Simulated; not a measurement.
Run report: CuO2, single-point calculation

- system: CuO2 (Fm-3m, 6 atoms in the cell)
- method: DFT PBEsol, scalar-relativistic, plane waves, PAW, spin-polarised

The structure was built on a prototype by a generator; it need not be a known phase. It belongs to a series of runs on one base structure; here: antiferromagnetic, doubled cell, propagation vector (0, 1/2, 1/2). Figures and captions count atoms from 1; the log counts them from 0 in places.

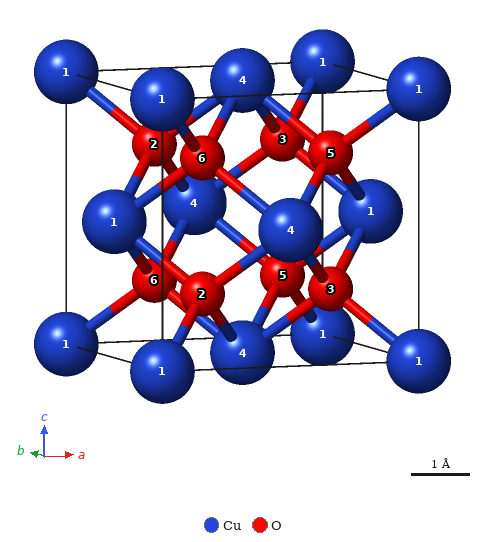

Fig. 1: The input geometry (ball-and-stick view of the cell 2 times as large as that of the calculation, set on its symmetry axes, seen slightly off an axis; atoms are numbered from 1 in the order of the input). An atom can appear more than once, as a periodic image. Near neighbours in the periodic cell (some may lie outside the picture): Cu has 8 O at 2.07 Å; O has 4 Cu at 2.07 Å.

## Summary

| quantity | value |
| --- | --- |
| outcome | converged |
| space group (tolerance 0.01 Å) | Fm-3m (225) |
| electrons treated | 62 |
| free energy | −15409.6904 eV |
| Fermi energy | 10.360 eV |
| gap on the k-point mesh | none (metallic) |
| net moment of the cell | 0.00 μB |
| integrated absolute moment | 1.74 μB |
| pressure | −1.05 GPa |
| largest force (length of the vector) | under 0.001 eV/Å |
| hardware | 1 thread of Intel Xeon (Sapphire Rapids), 32 GiB of memory available, shared host |
| wall time | 29 s |
| peak memory | 0.75 GiB |

## Input file
```yaml
crystal:
  lattice:
    - [0.0, 2.3844798727, 2.3844798727]
    - [4.7689597454, 2.3844798727, 2.3844798727]
    - [4.7689597454, 4.7689597454, 0.0]
  atoms:
    - { symbol: Cu, position: [0.0, 1.0, 1.0], spin: 1.0 }
    - { symbol: O, position: [0.25, 0.25, 0.0] }
    - { symbol: O, position: [0.75, 0.75, 0.0] }
    - { symbol: Cu, position: [0.0, 1.0, 0.5], spin: -1.0 }
    - { symbol: O, position: [0.25, 0.25, 0.5] }
    - { symbol: O, position: [0.75, 0.75, 0.5] }
basis:
  ecutwfc: 420
kpoints:
  mp_grid: { grid: [16, 16, 8] }
hamiltonian:
  xc: pbesol
scf:
  occupations: { method: gaussian, width: 0.1 }
  lower_state_search: "off"
output:
  forces: true
  stress: true
  eigenvalues: true
  populations: true
  write_density: true
  write_potential: true
  elf: true
  volumetric_format: npy
magnetization:
  spin_polarized: true
```

Launched with:
```bash
dft run input.yaml --threads 1 --pin off --max-ram 2560MiB --backend cpu --events-out ev --progress --plain --runs-dir out
```

## What the program printed
```
basis.fft_grid_basis auto: the FFT boxes are laid along the combinations [[1, 0, 0], [-1, 1, 0], [0, -1, 1]] of the cell's own vectors, 3.372, 4.769 and 3.372 Å long. The dense box has 24×32×24 points. Along the cell's own vectors, as sized, it would have 24×40×48, 2.50 times as many. basis.fft_grid_basis: typed keeps the cell's own vectors: state it where this run's energies or levels are differenced outside the engine with another run's, or held beside a run that keeps those vectors. Those combinations have planes normal to reciprocal vector 3, as the cell's own vectors have. Each planar average written beside output.write_density, output.write_potential has a row for each plane of the box: 24. The volumetric files lie along those combinations, not along the cell's own vectors: a cube or XSF file states them, and fields.json those of NumPy files.
Engine: dft, x86_64-unknown-linux-gnu
Pseudopotentials: kind: paw
Pseudopotential: Cu, paw, valence charge 19, recommended cutoff 420 eV (normal), Cu.paw
Pseudopotential: O, paw, valence charge 6, recommended cutoff 420 eV (normal), O.paw
Functional definition: PBEsol
  exchange = pbesol_x
  correlation = pbesol_c
Crystal: 6 atoms, lattice volume = 54.230 Å³
Basis set: ecut = 420 eV, 1055 PW (Γ), FFT grids on a1, −a1+a2, −a2+a3, exchange–correlation on 48×64×48 points (8 copies of the dense FFT grid, shifted against one another)
Bands: 39, of which v1, the nominal top of the filled ones, is band 31 counted from 1 (30 counted from 0)
Symmetry: 16 space group operations
Space group: P4/mmm (ITA 123), of the structure as read, at distance tolerance 3.8e-5 Å
Magnetic group: BNS 123.350 (UNI 1010), of the structure as read, at distance tolerance 3.8e-5 Å
k-points: 205 of 2048
Non-local potential: Cu, projectors of the file, l = 0: 3, l = 1: 2, l = 2: 3, l = 3: 1
Non-local potential: O, projectors of the file, l = 0: 2, l = 1: 2, l = 2: 1
PAW form: soft (Blöchl's): semilocal exchange-correlation on the pseudo side does not see the compensation charge
PAW frozen core: Cu, regenerated for the run's functional, and the local potential with it (the file was generated under x = pbe(κ = 0.804, μ = 0.2195149727645171), c = pbe(β = 0.06672455060314922))
PAW frozen core: O, regenerated for the run's functional, and the local potential with it (the file was generated under x = pbe(κ = 0.804, μ = 0.2195149727645171), c = pbe(β = 0.06672455060314922))
PAW one-centre angular grid: Cu, 590 points (default); XC on 64 Gauss nodes
PAW one-centre angular grid: O, 110 points (default); XC on 64 Gauss nodes
Initial density: superposition of atomic densities (chi_scale 0.1, normalization cell, long waves kept (reshape's long-wave potential 0.00 eV rms))
Starting moments: Σ|m| = 2 μB on 2 of 6 sites
Starting magnetic order: antiferromagnet; a translation exchanges its spin sublattices: spin-degenerate at every k-point
Initial wavefunctions: pseudopotential atomic-orbital guess
Functional: x = pbesol(κ = 0.804, μ = 0.12345679012345678), c = pbesol(β = 0.046)
SCF iter   1: F=—  HF=-15409.229755 eV  |F-HF|=—  |Δ(HF+E_count)|=         —  Δρ=8.10e-2 (↑8.10e-2 ↓8.10e-2)  dr2=3.96e0  dr2_m=2.08e0  M=0.000 μB ∫|m|=0.883 μB  β_m=0.30  ethr=3.10e-3  ⟨swp⟩=4.7  Hψ=25939  notcnv=0  defer=39
preconditioner: auto → Kerker (q_TF=auto, 2.790 Å⁻¹)  [metal: Δε(μ)=0.000 eV  Ē_g=13.035 eV  σ=0.100 eV  W_gap=0.00  n_scr=20 (ndim 8)  ℏωp=34.2 eV  f_vac=0.033  D(μ)=10.15/eV (n_scr^D=180)]
spin=Collinear: Kerker preconditioning applied to the charge; magnetization (m = ρ↑ − ρ↓) channel mixes plain (no charge-response kernel on spin).
SCF iter   2: F=—  HF=-15409.445558 eV  |F-HF|=—  |Δ(HF+E_count)|=   2.16e-1  Δρ=6.52e-2 (↑6.52e-2 ↓6.52e-2)  dr2=5.08e0  dr2_m=1.35e-1  M=0.000 μB ∫|m|=1.541 μB  β_m=0.30  ethr=3.10e-3  ⟨swp⟩=2.0  Hψ=13291  notcnv=0  defer=270
SCF iter   3: F=—  HF=-15409.265078 eV  |F-HF|=—  |Δ(HF+E_count)|=   1.80e-1  Δρ=3.01e-2 (↑3.01e-2 ↓3.01e-2)  dr2=1.64e-1  dr2_m=3.06e-1  M=0.000 μB ∫|m|=1.380 μB  β_m=0.30  ethr=3.10e-3  ⟨swp⟩=2.0  Hψ=12839  notcnv=0  defer=246
SCF iter   4: F=—  HF=-15409.741587 eV  |F-HF|=—  |Δ(HF+E_count)|=   4.77e-1  Δρ=3.08e-2 (↑3.08e-2 ↓3.08e-2)  dr2=1.42e0  dr2_m=5.05e-2  M=0.000 μB ∫|m|=1.530 μB  β_m=1.00  ethr=2.64e-4  ⟨swp⟩=2.0  Hψ=15964  notcnv=0  defer=246
SCF iter   5: F=—  HF=-15409.674351 eV  |F-HF|=—  |Δ(HF+E_count)|=   6.72e-2  Δρ=8.98e-3 (↑8.98e-3 ↓8.98e-3)  dr2=8.09e-2  dr2_m=1.93e-2  M=0.000 μB ∫|m|=1.581 μB  β_m=0.30  ethr=2.64e-4  ⟨swp⟩=2.8  Hψ=14246  notcnv=0  defer=257
SCF iter   6: F=—  HF=-15409.652694 eV  |F-HF|=—  |Δ(HF+E_count)|=   2.17e-2  Δρ=6.42e-3 (↑6.42e-3 ↓6.42e-3)  dr2=1.72e-2  dr2_m=1.58e-2  M=0.000 μB ∫|m|=1.591 μB  β_m=0.30  ethr=1.30e-4  ⟨swp⟩=1.0  Hψ=7864  notcnv=0  defer=257
Mixer restart at iter 6: flushing history
spin-set hold released at iteration 6 (site moments contracting): the magnetisation degrees of freedom join the quasi-Newton model from the next iteration; the mixer history was flushed
SCF iter   7: F=—  HF=-15409.666544 eV  |F-HF|=—  |Δ(HF+E_count)|=   1.38e-2  Δρ=9.18e-3 (↑9.18e-3 ↓9.18e-3)  dr2=4.31e-2  dr2_m=2.35e-2  M=0.000 μB ∫|m|=1.574 μB  β_m=0.65  ethr=2.77e-5  ⟨swp⟩=2.1  Hψ=9290  notcnv=0  defer=257
SCF iter   8: F=—  HF=-15409.688153 eV  |F-HF|=—  |Δ(HF+E_count)|=   2.16e-2  Δρ=5.45e-3 (↑5.45e-3 ↓5.45e-3)  dr2=3.81e-2  dr2_m=3.04e-3  M=0.000 μB ∫|m|=1.627 μB  β_m=0.63  ethr=2.77e-5  ⟨swp⟩=2.0  Hψ=15180  notcnv=0  defer=257
SCF iter   9: F=—  HF=-15409.695127 eV  |F-HF|=—  |Δ(HF+E_count)|=   6.97e-3  Δρ=6.41e-3 (↑6.41e-3 ↓6.41e-3)  dr2=6.08e-2  dr2_m=2.32e-3  M=0.000 μB ∫|m|=1.620 μB  β_m=0.61  ethr=2.77e-5  ⟨swp⟩=2.0  Hψ=15143  notcnv=0  defer=257
SCF iter  10: F=—  HF=-15409.690636 eV  |F-HF|=—  |Δ(HF+E_count)|=   4.49e-3  Δρ=2.07e-3 (↑2.07e-3 ↓2.07e-3)  dr2=6.74e-3  dr2_m=3.05e-4  M=0.000 μB ∫|m|=1.644 μB  β_m=0.75  ethr=2.77e-5  ⟨swp⟩=1.0  Hψ=8175  notcnv=0  defer=257
SCF iter  11: F=—  HF=-15409.690297 eV  |F-HF|=—  |Δ(HF+E_count)|=   3.40e-4  Δρ=4.42e-4 (↑4.42e-4 ↓4.42e-4)  dr2=9.50e-5  dr2_m=7.74e-5  M=0.000 μB ∫|m|=1.664 μB  β_m=0.87  ethr=1.09e-5  ⟨swp⟩=1.0  Hψ=7731  notcnv=0  defer=257
SCF iter  12: F=—  HF=-15409.690381 eV  |F-HF|=—  |Δ(HF+E_count)|=   8.46e-5  Δρ=3.44e-4 (↑3.44e-4 ↓3.44e-4)  dr2=1.58e-4  dr2_m=1.34e-5  M=0.000 μB ∫|m|=1.678 μB  β_m=0.94  ethr=1.53e-7  ⟨swp⟩=2.0  Hψ=12366  notcnv=0  defer=257
SCF iter  13: F=—  HF=-15409.690383 eV  |F-HF|=—  |Δ(HF+E_count)|=   2.24e-6  Δρ=1.47e-4 (↑1.47e-4 ↓1.47e-4)  dr2=3.22e-5  dr2_m=8.60e-7  M=0.000 μB ∫|m|=1.688 μB  β_m=0.93  ethr=1.53e-7  ⟨swp⟩=2.0  Hψ=12429  notcnv=0  defer=257
SCF iter  14: F=—  HF=-15409.690382 eV  |F-HF|=—  |Δ(HF+E_count)|=   1.49e-6  Δρ=1.77e-5 (↑1.77e-5 ↓1.77e-5)  dr2=3.82e-7  dr2_m=3.34e-8  M=0.000 μB ∫|m|=1.691 μB  β_m=0.90  ethr=5.20e-8  ⟨swp⟩=1.0  Hψ=7731  notcnv=0  defer=257
iter 15 did not close the SCF: its close was put off for a magnetic moment that had not settled (scf_convergence_deferred on its scf_iter line)
SCF iter  15: F=-15409.690382 eV  HF=-15409.690382 eV  |F-HF|=8.48e-9  |Δ(HF+E_count)|=   5.46e-9  Δρ=6.24e-6 (↑6.24e-6 ↓6.24e-6)  dr2=2.96e-8  dr2_m=1.17e-8  M=0.000 μB ∫|m|=1.692 μB  β_m=0.95  ethr=1.61e-10  ⟨swp⟩=9.8  Hψ=50975  notcnv=0
SCF iter  16: F=-15409.690382 eV  HF=-15409.690382 eV  |F-HF|=9.02e-10  |Δ(HF+E_count)|=   6.04e-9  Δρ=2.38e-6 (↑2.38e-6 ↓2.38e-6)  dr2=1.10e-8  dr2_m=3.95e-10  M=0.000 μB ∫|m|=1.692 μB  ethr=4.78e-11  ⟨swp⟩=4.6  Hψ=40520  notcnv=0
SCF 1 converged in 16 iterations: F = -15409.690382 eV  dr2 = 1.10e-8
  greatest PAW one-centre occupation: 1.000 electrons in one spin orbital (limit 2), on the Cu atom at site 3 (counted from 0), in its partial waves of l = 0
```

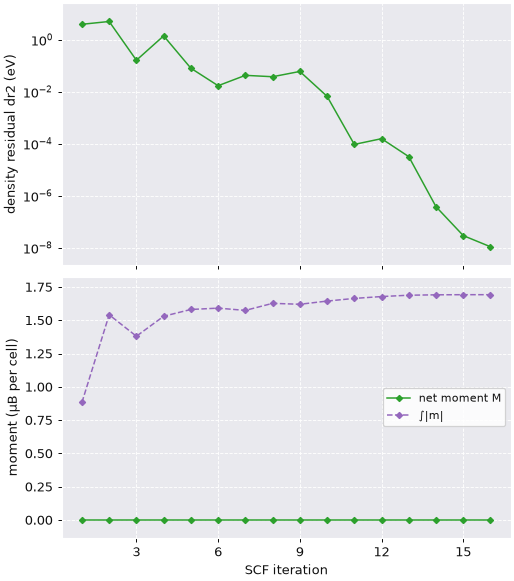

Fig. 2: Convergence of the self-consistent field: density residual dr2 and magnetic moment against the SCF iteration. The residual falls unevenly and jumps up by a factor of two or more 2 times on the way down. The net moment stays at 0.0 μB per cell.

```
SCF converged after 16 iterations
Magnetization: 0.0000 μB (31.0000 up, 31.0000 down)
Absolute magnetization: 1.7396 μB (∫|ρ↑−ρ↓|, with the PAW one-centre terms)
Spin contamination: 0.9340 ħ² per cell (⟨S²⟩ above its minimum at these occupations)
Per-site moments (μB) at R_I (Å): [(0.4403536494200415, 0.8518208096354898), (5.1644445827041946e-17, 0.8518208096354898), (1.2455704192669212e-16, 0.8518208096354898), (-0.4403536494200415, 0.8518208096354898), (-4.166724474133354e-17, 0.8518208096354898), (-1.262210381515732e-16, 0.8518208096354898)]
Free energy (F): -15409.690382 eV
Harris-Foulkes:  -15409.690382 eV  (|F-HF|=9.02e-10)
Internal energy: -15409.635912 eV  (E = F + TS)
E sigma→0 (E₀):  -15409.663147 eV
Entropy (-TS):   -0.054470 eV (-9.078 meV/atom)
Fermi energy:    10.359540 eV
--- Per-component energies (eV) ---
  E_band       = -927.079225
  E_kinetic    = 1276.241333
  E_local      = -10451.468967  (includes V_loc(G=0)·N_el)
  E_nonlocal   = 960.398918
  E_hartree    = 4441.963481
  E_xc         = -464.422876
  E_vxc        = -598.129434  (∫ρ·V_xc dr)
  E_paw        = -3837.487863  (= ΣΔE_a)
  E_vpaw       = -998.068797  (= ΣTr[D̂ρ^β])
  E_aug_tail   = 0.009745  (compensation charges beyond the density's cutoff)
  E_ewald      = -7335.423239
  E_core_change = 0.553556  (= ΣΔE_core)
  E_smearing   = -0.054470  (= −TS)
  E_closure    = -0.000000  (closes the sum)
  Σ components = -15409.690382   (vs F -15409.690382, Δ=0.00e0)
--- Forces (eV/Å), atoms counted from 1 ---
  atom   1  Cu     0.00000000     0.00000000    -0.00000000
  atom   2  O     -0.00000000     0.00000000     0.00000000
  atom   3  O      0.00000000     0.00000000    -0.00000000
  atom   4  Cu     0.00000000     0.00000000    -0.00000000
  atom   5  O      0.00000000    -0.00000000     0.00000000
  atom   6  O     -0.00000000    -0.00000000    -0.00000000
  max |Σ_I F_I| component: 3.47e-18 eV/Å
--- Stress (GPa, compression-positive) ---
       -2.492498       0.000000       0.000000
        0.000000      -0.335489       0.000000
        0.000000      -0.000000      -0.335489
  P = ⅓ Tr σ = -1.0545 GPa (-10.545 kbar)
--- Band table (eV; the first three rows and the last of 410) ---
  k-point 0 ↑: bands = ["-102.8887", "-102.3108", "-60.3881", "-60.3881", "-60.3383", "-59.8328", "-59.8328", "-59.7652", "-9.7057", "-7.9052", "-6.7642", "-5.3483", "2.6430", "4.2125", "4.2487", "4.2487", "5.0756", "5.0756", "6.6144", "6.6144", "7.2525", "7.3234", "7.5917", "7.8513", "7.9424", "9.2554", "9.3035", "9.3035", "10.2649", "10.2649", "10.3105", "10.3944", "11.1590", "11.1590", "16.2729", "18.9271", "22.0951", "22.0951", "22.1301"]
  k-point 1 ↑: bands = ["-102.8887", "-102.3108", "-60.3883", "-60.3881", "-60.3383", "-59.8331", "-59.8328", "-59.7652", "-9.5970", "-7.8304", "-6.8697", "-5.4823", "2.7747", "4.2344", "4.3366", "4.4722", "4.9548", "5.1471", "6.5391", "6.6646", "7.1680", "7.2998", "7.6194", "7.8401", "8.0774", "8.8218", "9.1107", "9.2292", "10.1798", "10.2578", "10.2584", "10.3556", "10.9494", "11.0939", "16.7154", "19.2305", "21.7838", "22.3236", "22.5324"]
  k-point 2 ↑: bands = ["-102.8887", "-102.3108", "-60.3890", "-60.3881", "-60.3382", "-59.8337", "-59.8328", "-59.7651", "-9.2843", "-7.6110", "-7.1796", "-5.8384", "3.1454", "4.2668", "4.5869", "4.7971", "5.0945", "5.3536", "6.3165", "6.8223", "6.8967", "7.1516", "7.6629", "7.7551", "7.9602", "8.4183", "8.6876", "9.0146", "9.5814", "9.9815", "10.2392", "10.3597", "10.7444", "10.9449", "17.7734", "19.9116", "21.2992", "22.4887", "22.9987"]
  k-point 204 ↓: bands = ["-102.8886", "-102.3107", "-60.3897", "-60.3897", "-60.3380", "-59.8345", "-59.8345", "-59.7648", "-7.9109", "-7.9109", "-6.7581", "-6.7581", "2.5708", "2.7816", "4.9349", "5.0395", "5.0395", "5.2394", "6.2875", "6.5439", "6.5439", "6.8339", "7.4312", "7.5323", "7.8291", "7.8561", "8.0470", "8.0470", "10.2219", "10.6604", "10.8162", "11.0536", "11.0536", "11.3239", "18.8698", "18.9482", "22.5468", "22.5468", "23.0295"]
--- Löwdin populations: 6 sites ---
  site symbol       q [e]    m [muB]
     0     Cu     17.6537     0.3763
     1      O      6.5992     0.0000
     2      O      6.5992     0.0000
     3     Cu     17.6537    -0.3763
     4      O      6.5992     0.0000
     5      O      6.5992     0.0000
  spilling = 0.004770 (of n_electrons = 62.000000)
```

## File populations.tsv
```
# site	symbol	l	j	q_up	q_dn
# orbitals = lowdin
# n_electrons = 62.000000
# spilling = 0.004770
0	Cu	0_3S	-	0.998855	0.998878
0	Cu	0_4S	-	0.250152	0.255190
0	Cu	1_3P	-	2.999435	2.999476
0	Cu	2_3D	-	4.766551	4.385177
1	O	0_2S	-	0.955214	0.955214
1	O	1_2P	-	2.344388	2.344388
2	O	0_2S	-	0.955214	0.955214
2	O	1_2P	-	2.344388	2.344388
3	Cu	0_3S	-	0.998878	0.998855
3	Cu	0_4S	-	0.255190	0.250152
3	Cu	1_3P	-	2.999476	2.999435
3	Cu	2_3D	-	4.385177	4.766551
4	O	0_2S	-	0.955214	0.955214
4	O	1_2P	-	2.344388	2.344388
5	O	0_2S	-	0.955214	0.955214
5	O	1_2P	-	2.344388	2.344388
```

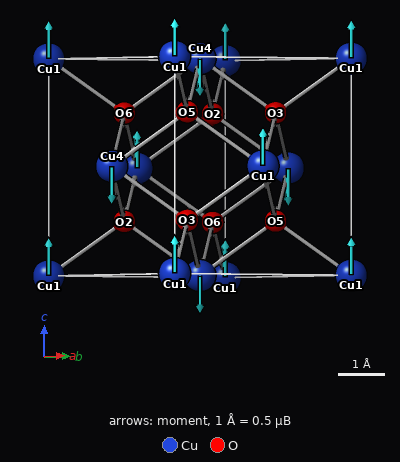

Fig. 3: Magnetic moments of the sites as teal arrows (ball-and-stick view of the cell 2 times as large as that of the calculation, set on its symmetry axes, seen at an oblique angle; atoms are numbered from 1 in the order of the input); small moments hardly show. The run is collinear, so the axis drawn is arbitrary. Site moments: Cu1 (0.44 μB); Cu4 (−0.44 μB). They are counted near the atoms and needn't add up to the moment of the cell.

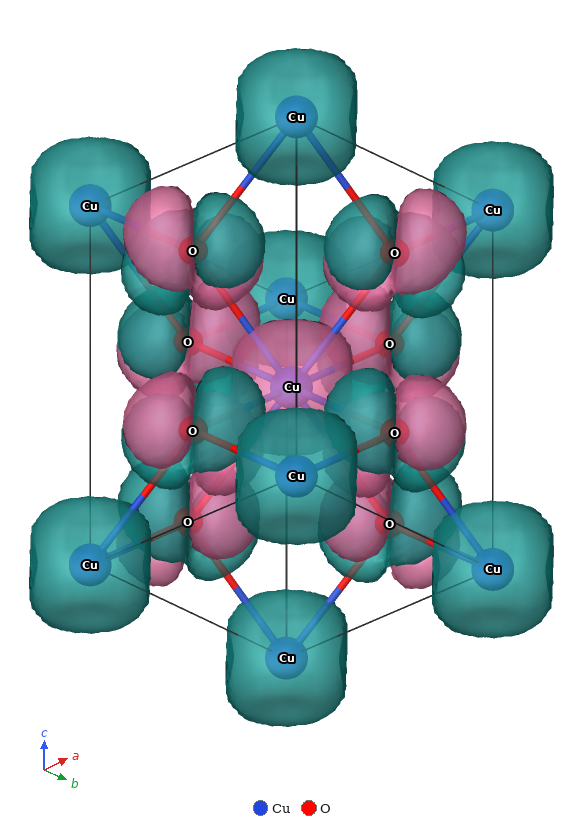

Fig. 4: Isosurfaces of the magnetisation density (up minus down) at +0.02 (teal) and −0.02 e/Å³ (pink), seen at an oblique angle. Sticks mark near contacts. The outline is the cell set on symmetry axes of the magnetic structure. The cell of the calculation (6 atoms) carries 0.0 μB net. The plotted fields are those of the smooth pseudo-waves, so they aren't physical inside the PAW spheres.

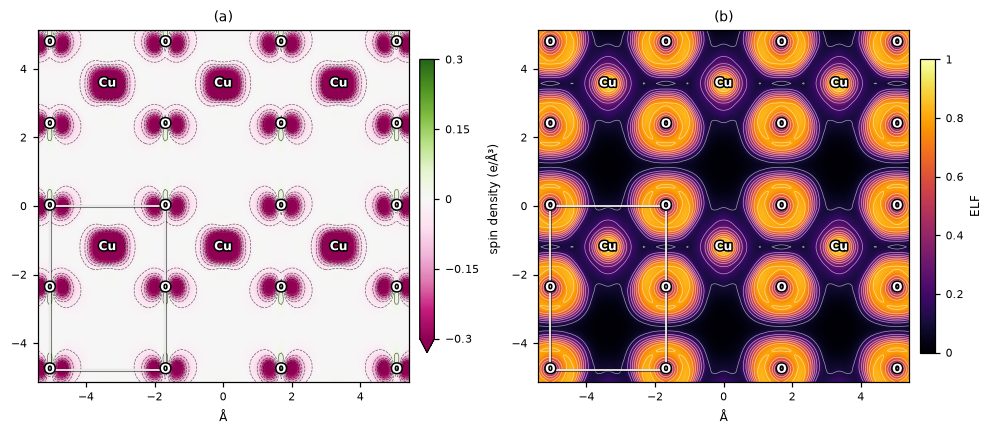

Fig. 5: (a) spin density; (b) electron localisation function on the (100) plane of the conventional cell of the magnetic structure. Cu–O (2.07 Å): the ELF is about 0.20 at the midpoint; a polar contact without a shared pair, in a metal. The strong features right at Cu lie inside the PAW spheres (semicore, d or f shells) and say nothing about bonding. The cell of the calculation (6 atoms) carries 0.0 μB net.
